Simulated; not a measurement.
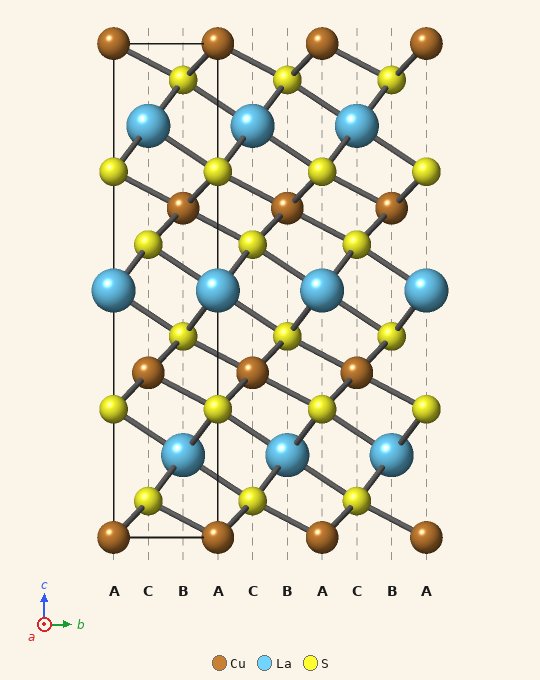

Projection along an edge of the hexagonal mesh, stacking direction c upwards. The dashed lines mark the three columns A (0, 0), B (1/3, 2/3) and C (2/3, 1/3). The sequence starts with the first layer at or above the cell's origin.

LaCuS₂: the geometry relaxed with DFT, PBE, plane waves, PAW; the starting structure was generated, so it need not be a known form of this composition.

Q: List the layers of one repeat.

A: Cu(A) – S(C) – La(B) – S(A) – Cu(C) – S(B) – La(A) – S(C) – Cu(B) – S(A) – La(C) – S(B) (twelve layers in 17.01 Å).

Q: How are the S layers alone stacked?

A: S layers alone: CABCAB, the cubic type.

Q: Which positions between or in the S layers do the other atoms fill?

A: La: three octahedral sites; Cu: three octahedral sites in each hexagonal cell.

The PBE relaxation behind this (4 atoms in its input) took 19 s (wall time) on 2 threads (processor not recorded). The program was a development build.
